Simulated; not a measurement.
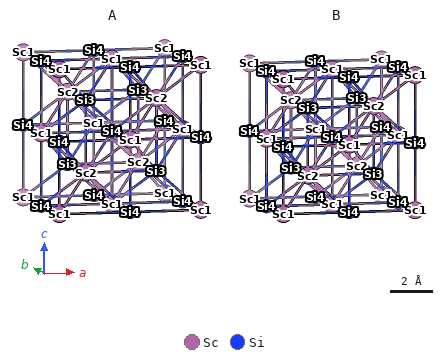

Two geometries of solid ScSi (a generated structure, set up in Fd-3m) (coarse preliminary run), drawn at one scale. One is the start of a relaxation, the other its converged end. The picture is a ball-and-stick view of the conventional cell (4 times the calculation's cell), seen slightly off an axis. Lengths and directions refer to the drawn axes.

Theory: DFT PBE, scalar-relativistic, plane waves, PAW. (plane-wave cutoff 420 eV; k-point mesh 4 × 4 × 4; occupations gaussian; smearing width 0.1 eV; no spin polarisation; cell and atoms relaxed; force threshold 0.04 eV/Å; at most 70 steps)

Q: Which of the two is the end point?

A: Structure B is the relaxed one. The atoms keep their places relative to the cell (all moves are under 0.005 Å). The drawn cell changes as follows: a = b = c 7.066 → 6.583 Å (−6.8 %); the volume changes by −19.2 %. Near-neighbour distances that change, for instance: Sc1–Si4 3.533 → 3.291 Å, Sc1–Sc2 3.060 → 2.850 Å, Sc1–Si3 3.060 → 2.850 Å. The space group stays Fd-3m (No. 227). After 3 accepted moves (4 points after the start) the energy has fallen by 0.601 eV per cell of the calculation. All forces vanish by symmetry, so only the cell relaxes. Pressure: −9.68 GPa at the start and −0.18 GPa at the end. At 1 point the geometry stayed and the basis and grid were re-selected for the new cell (energy shift of 1.5 meV per cell of the calculation at most each time).

The PBE cell relaxation behind this (4 atoms in its input) took 5.6 s (wall time) on one thread of Arm Neoverse V2, with a peak memory of 0.33 GiB. Launch command: `dft run input.yaml --threads 1 --pin off --max-ram 2048MiB --backend cpu --events-out ev --progress --plain --runs-dir out`. The host was shared with other jobs. The program was a development build.
